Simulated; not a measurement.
System: CsCl-type NaH, space group Pm-3m, 2 atoms in the cell, relaxed with r2SCAN; cubic a = 2.932 Å. Starting point: PBE, built-in PAW set, no spin polarisation, no spin-orbit coupling, 6×6×6 k mesh, 420 eV cutoff, fixed occupations. Many-body step: G0W0 with empty bands 57, screening cutoff 100 eV and frequency treatment contour deformation.

In PBE the smallest gap over these k points is 1.03 eV, with direct gaps of 4.50 eV at X, 6.08 eV at M and 6.93 eV at R.

Q: What does G0W0 give?

A: Over the k points that were corrected, the smallest gap goes from 1.03 eV in PBE (R to X) to 2.91 eV in G0W0 (R to X), a change of +1.88 eV (+182 %). Counted from the valence top, the lowest empty level moves by +1.88 eV at X, +1.96 eV at M and +1.90 eV at R; over the 6 points that were corrected the shifts run from +1.88 to +2.04 eV: a spread of 0.16 eV on a mean of 1.94 eV, so one scissor shift describes this level well. The top filled level also moves against the valence top, by −0.17 eV at (0.00, 0.17, −0.50). Down to 5.2 eV under the top, the filled levels keep their spacing within a few percent.

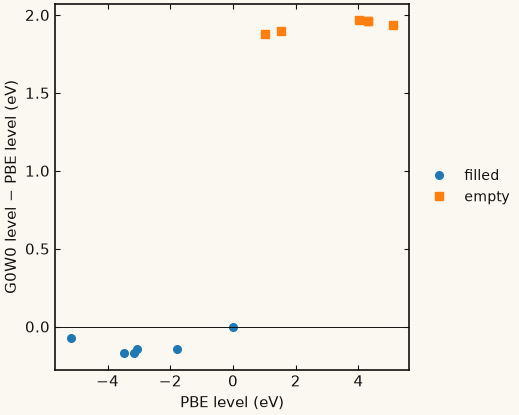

Change of each level from PBE to G0W0 against its PBE energy, both sets counted from their own valence top.

```
k point  PBE direct gap (eV)  G0W0 direct gap (eV)
      X                 4.50                  6.55
      M                 6.08                  8.18
      R                 6.93                  8.83
```

The k mesh is thin for GW. The usual form of NaH is rocksalt. Bands, cutoffs and mesh are finite, so these values aren't at the basis limit.

Timing: the run behind this (2 atoms in its input) took 9.6 s of wall time on one NVIDIA H100 GPU, with 2 threads of AMD EPYC 7R13 (Zen 3). The host was shared with other jobs. The program was a development build.
